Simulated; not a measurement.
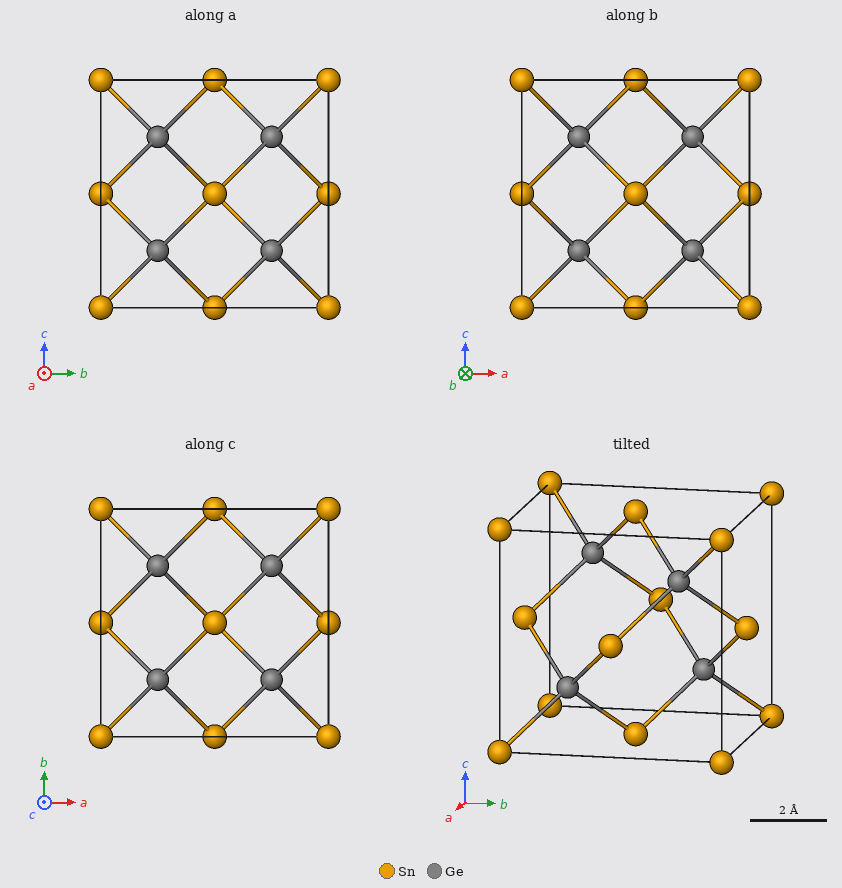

We look at a ball-and-stick model of the crystal along the a axis, along the b axis, along the c axis and slightly off an axis. Thin lines show the conventional unit cell, with boundary atoms drawn in all their periodic places.

Lattice parameters: a = 6.0392 Å, b = 6.0392 Å, c = 6.0392 Å, α = 90.000°, β = 90.000°, γ = 90.000°.

**Reconstruct the structure as a CIF with its space group and independent sites.**

```cif
data_structure
_symmetry_space_group_name_H-M 'F -4 3 m'
_symmetry_Int_Tables_number 216
_cell_length_a 6.0392
_cell_length_b 6.0392
_cell_length_c 6.0392
_cell_angle_alpha 90.000
_cell_angle_beta 90.000
_cell_angle_gamma 90.000
_cell_volume 220.26
loop_
_atom_site_label
_atom_site_type_symbol
_atom_site_symmetry_multiplicity
_atom_site_Wyckoff_symbol
_atom_site_fract_x
_atom_site_fract_y
_atom_site_fract_z
_atom_site_occupancy
Sn1 Sn 4 a 0.0000 0.0000 0.0000 1
Ge1 Ge 4 d 0.2500 0.2500 0.7500 1
```

It goes back to a structure type filled with these elements by a generator (whether the compound takes this form wasn't checked). The cell was then strained or its atoms displaced on purpose. It was the input of a calculation with the program.

Run time: the HSE06 single point behind this (2 atoms in its input) needed 81 s of wall time on 2 threads (processor not recorded). Command: `dft run input.yaml --threads 2 --pin off --max-ram 2211MiB --backend cpu --events-out ev --progress --plain --runs-dir out`. The program was a development build.
